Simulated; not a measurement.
# Single-point calculation of MgF$_{2}$

- system: MgF$_{2}$ (6 atoms in the cell)
- method: DFT, PBE, all-electron LAPW, scalar-relativistic, no spin polarisation

It belongs to a series of runs on one base structure; here: reactant 2, LAPW. Figures and captions count atoms from 1; the log counts them from 0 in places.

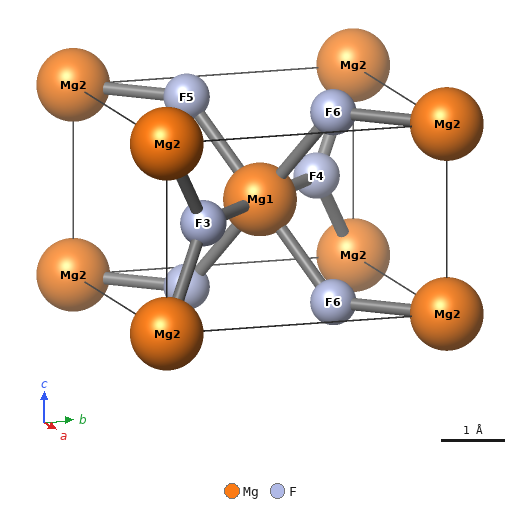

Fig. 1: The input geometry (ball-and-stick view of the cell of the calculation, seen slightly off an axis; atoms are numbered from 1 in the order of the input).

The input
```yaml
crystal:
  lattice:
    - [4.6959474558, 0.0, 0.0]
    - [0.0, 4.700422976, 0.0]
    - [0.0, 0.0, 3.0928846385]
  atoms:
    - { symbol: Mg, position: [0.5, 0.5, 0.5] }
    - { symbol: Mg, position: [0.0, 0.0, 0.0] }
    - { symbol: F, position: [0.8034328213, 0.1962844961, 0.5] }
    - { symbol: F, position: [0.1965671787, 0.8037155039, 0.5] }
    - { symbol: F, position: [0.3034328213, 0.3037155039, 0.0] }
    - { symbol: F, position: [0.6965671787, 0.6962844961, 0.0] }
kpoints:
  mp_grid: { grid: [5, 5, 8] }
scf:
  occupations: { method: fermi_dirac, width: 0.02 }
hamiltonian:
  xc: pbe
  pseudopotentials: { kind: all_electron, lapw: { basis_error: 0.0005 } }
output:
  forces: true
  stress: true
  eigenvalues: true
```

Launch command:
```bash
dft run input.yaml --threads 2 --pin off --max-ram 5120MiB --backend cpu --events-out ev --progress --plain --runs-dir out
```

The program's output
```
LAPW: plane waves up to 10.036 Å⁻¹, error target 5.0e-4 eV per atom; small_component_spin mean_spin; F in spheres of 0.996 Å, 7 of its electrons in bands, Dirac shells []; Mg in spheres of 1.021 Å, 10 of its electrons in bands, Dirac shells [] (how accurate: hamiltonian.pseudopotentials.lapw.basis_error, Limitations)
Engine: dft, x86_64-unknown-linux-gnu
Pseudopotentials: kind: all_electron
Pseudopotential: Mg, LAPW, valence charge 10, lapw/all_electron/scalar/gaussian/Mg, Koelling and Harmon's equation, gaussian nucleus
Pseudopotential: F, LAPW, valence charge 7, lapw/all_electron/scalar/gaussian/F, Koelling and Harmon's equation, gaussian nucleus
Functional definition: PBE
  parameter kappa = 0.804
  parameter beta = 0.06672455060314922
  exchange = pbe_x(kappa = kappa, mu = beta*pi^2/3)
  correlation = pbe_c(beta = beta)
Crystal: 6 atoms, lattice volume = 68.269 Å³
Basis set: ecut = 383.73929544706414 eV, 1161 PW (Γ), exchange–correlation at level 2
Bands: 30, of which v1, the nominal top of the filled ones, is band 24 counted from 1 (23 counted from 0)
Symmetry: 8 space group operations
Space group: Pnnm (ITA 58), of the structure as read, at distance tolerance 4.1e-5 Å
k-points: 45 of 200
Non-local potential: Mg, projectors of the file, none
Non-local potential: F, projectors of the file, none
Initial density: superposition of atomic densities (chi_scale 0.1, normalization cell, long waves kept (reshape's long-wave potential 0.01 eV rms))
Initial wavefunctions: plane waves of lowest kinetic energy (no species holds an atomic orbital)
Functional: x = pbe(κ = 0.804, μ = 0.2195149727645171), c = pbe(β = 0.06672455060314922)
iter 1 solved again at ethr=6.69e-3 eV; its pass at ethr=1.00e-1 eV (dr2=3.21e0 eV) is discarded
SCF iter   1: F=—  HF=-21790.502104 eV  |F-HF|=—  |Δ(HF+E_count)|=         —  Δρ=6.87e-2  dr2=3.21e0  ethr=6.69e-3  ⟨swp⟩=2.0  Hψ=8730  notcnv=0
preconditioner: auto → Resta (q_TF=auto, 2.573 Å⁻¹)  ε∞=2.5  [insulator: Δε(μ)=8.464 eV  Ē_g=20.585 eV  σ=0.020 eV  W_gap=1.00  n_scr=18 (ndim 8)  ℏωp=25.4 eV  f_vac=0.000  D(μ)=0.00/eV (n_scr^D=0)  ε∞_Penn≈2.5]
iter 2 solved again at ethr=3.93e-4 eV; its pass at ethr=6.68e-3 eV (dr2=1.89e-1 eV) is discarded
SCF iter   2: F=—  HF=-21788.007273 eV  |F-HF|=—  |Δ(HF+E_count)|=    2.49e0  Δρ=1.65e-2  dr2=1.88e-1  ethr=3.93e-4  ⟨swp⟩=2.2  Hψ=7227  notcnv=0
SCF iter   3: F=—  HF=-21787.908777 eV  |F-HF|=—  |Δ(HF+E_count)|=   9.85e-2  Δρ=1.74e-2  dr2=2.29e-1  ethr=3.93e-4  ⟨swp⟩=2.7  Hψ=4135  notcnv=0
SCF iter   4: F=—  HF=-21787.944693 eV  |F-HF|=—  |Δ(HF+E_count)|=         —  Δρ=3.29e-3  dr2=8.19e-3  ethr=3.93e-4  ⟨swp⟩=3.0  Hψ=4320  notcnv=0
the basis was enlarged: its passes take 996.0 KiB over the memory plan, 2 of 2 planned eigensolver slots
SCF iter   5: F=—  HF=-21787.951146 eV  |F-HF|=—  |Δ(HF+E_count)|=   6.45e-3  Δρ=6.18e-4  dr2=3.01e-4  ethr=1.71e-5  ⟨swp⟩=3.0  Hψ=4248  notcnv=0
SCF iter   6: F=—  HF=-21787.951315 eV  |F-HF|=—  |Δ(HF+E_count)|=   1.69e-4  Δρ=8.54e-5  dr2=6.12e-6  ethr=6.27e-7  ⟨swp⟩=3.0  Hψ=4129  notcnv=0
SCF iter   7: F=—  HF=-21787.951328 eV  |F-HF|=—  |Δ(HF+E_count)|=   1.28e-5  Δρ=2.29e-5  dr2=5.24e-7  ethr=1.27e-8  ⟨swp⟩=3.0  Hψ=4090  notcnv=0
SCF iter   8: F=-21787.951329 eV  HF=-21787.951329 eV  |F-HF|=3.56e-9  |Δ(HF+E_count)|=   1.05e-6  Δρ=2.16e-6  dr2=4.04e-9  ethr=1.09e-9  ⟨swp⟩=3.0  Hψ=4361  notcnv=0
SCF 1 converged in 8 iterations: F = -21787.951329 eV  dr2 = 4.04e-9
```

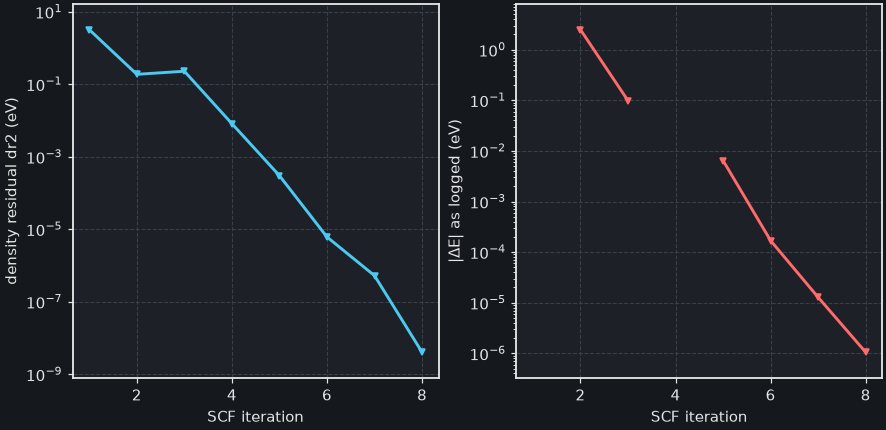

Fig. 2: Convergence of the self-consistent field: density residual dr2 and size of the energy change against the SCF iteration. The residual falls almost steadily, with no more than small rises.

```
SCF converged after 8 iterations
Free energy (F): -21787.951329 eV
Harris-Foulkes:  -21787.951329 eV  (|F-HF|=3.56e-9)
Internal energy: -21787.951329 eV  (E = F + TS)
E sigma→0 (E₀):  -21787.951329 eV
Fermi energy:    5.264814 eV
--- Per-component energies (eV) ---
  E_band       = -846.860124
  E_kinetic    = 21793.224260
  E_xc         = -2034.759031
  E_electrostatic = -41546.416558  (all electrons and nuclei)
  E_smearing   = -0.000000  (= −TS)
  E_closure    = 0.000000  (closes the sum)
  E_atoms      = -21756.507051  (free atoms, spherical and without spin; not in F)
  Σ components = -21787.951329   (vs F -21787.951329, Δ=0.00e0)
  Basis errors (estimates in eV, not in F): energy 2.5e-4 per atom: plane waves 2.3e-4 (1.3e-4 summed), levels above the bands 4.8e-246, relativity 8.7e-9, radial functions 2.3e-5, core shells 4.3e-7; eigenvalues (radial functions only) 2.6e-6; not estimated: angular momenta, meshes, grids; target (lapw.basis_error) 5.0e-4; muffin-tin radii F 0.996 Å, Mg 1.021 Å
--- Forces (eV/Å), atoms counted from 1 ---
  atom   1  Mg     0.00000000     0.00000000     0.00000000
  atom   2  Mg     0.00000000     0.00000000     0.00000000
  atom   3  F     -0.00123276     0.00143801     0.00000000
  atom   4  F      0.00123276    -0.00143801     0.00000000
  atom   5  F     -0.00123276    -0.00143801     0.00000000
  atom   6  F      0.00123276     0.00143801     0.00000000
  max |Σ_I F_I| component: 0.00e0 eV/Å
--- Stress (GPa, compression-positive) ---
        0.073472       0.000000       0.000000
        0.000000       0.030782       0.000000
        0.000000       0.000000       0.042525
  P = ⅓ Tr σ = 0.0489 GPa (0.489 kbar)
--- Band table (eV; the first three rows and the last of 45) ---
  k-point 0: bands = ["-69.1737", "-69.1730", "-35.9505", "-35.9505", "-35.9275", "-35.9274", "-35.9229", "-35.9201", "-18.7180", "-17.9773", "-17.9759", "-17.9212", "-2.0377", "-0.4613", "-0.1272", "-0.1260", "0.0512", "0.0688", "0.6899", "0.6919", "1.1417", "1.5411", "1.5439", "1.8529", "8.6745", "13.8357", "13.8371", "15.3180", "15.9966", "17.1894"]
  k-point 1: bands = ["-69.1734", "-69.1728", "-35.9491", "-35.9490", "-35.9283", "-35.9274", "-35.9273", "-35.9257", "-18.6662", "-17.9690", "-17.9677", "-17.9270", "-1.9440", "-0.3625", "-0.0892", "-0.0804", "-0.0790", "0.0161", "0.5593", "0.5614", "0.8628", "1.4934", "1.4961", "1.7838", "9.1299", "14.1779", "14.1791", "15.5045", "16.0326", "17.1160"]
  k-point 2: bands = ["-69.1727", "-69.1722", "-35.9455", "-35.9454", "-35.9411", "-35.9392", "-35.9272", "-35.9271", "-18.5264", "-17.9550", "-17.9487", "-17.9477", "-1.6880", "-0.3867", "-0.1739", "-0.0829", "-0.0048", "-0.0031", "0.2766", "0.3195", "0.3216", "1.3579", "1.3600", "1.5754", "10.2778", "15.0436", "15.0442", "15.5928", "16.1655", "16.9671"]
  k-point 44: bands = ["-69.1715", "-69.1715", "-35.9590", "-35.9587", "-35.9400", "-35.9400", "-35.9274", "-35.9270", "-18.1214", "-18.1117", "-17.9635", "-17.9532", "-1.6868", "-1.6334", "-0.9369", "-0.9322", "0.1300", "0.4118", "0.5137", "0.7175", "1.2400", "1.2563", "1.3494", "1.3631", "14.4848", "14.5169", "15.0254", "15.1025", "16.1568", "16.3998"]
```

Results in brief

| quantity | value |
| --- | --- |
| outcome | converged |
| space group (tolerance 0.01 Å) | P4₂/mnm (136) |
| electrons in bands (core shells apart) | 48 |
| free energy | −21787.9513 eV |
| Fermi energy | 5.265 eV |
| gap on the k-point mesh | 6.82 eV |
| pressure | 0.05 GPa |
| largest force (length of the vector) | 0.002 eV/Å |
| hardware | 2 threads of Intel Xeon (Sapphire Rapids), 16 GiB of memory available, shared host |
| wall time | 14 s (CPU time 26 s) |
| peak memory | 0.6 GiB |
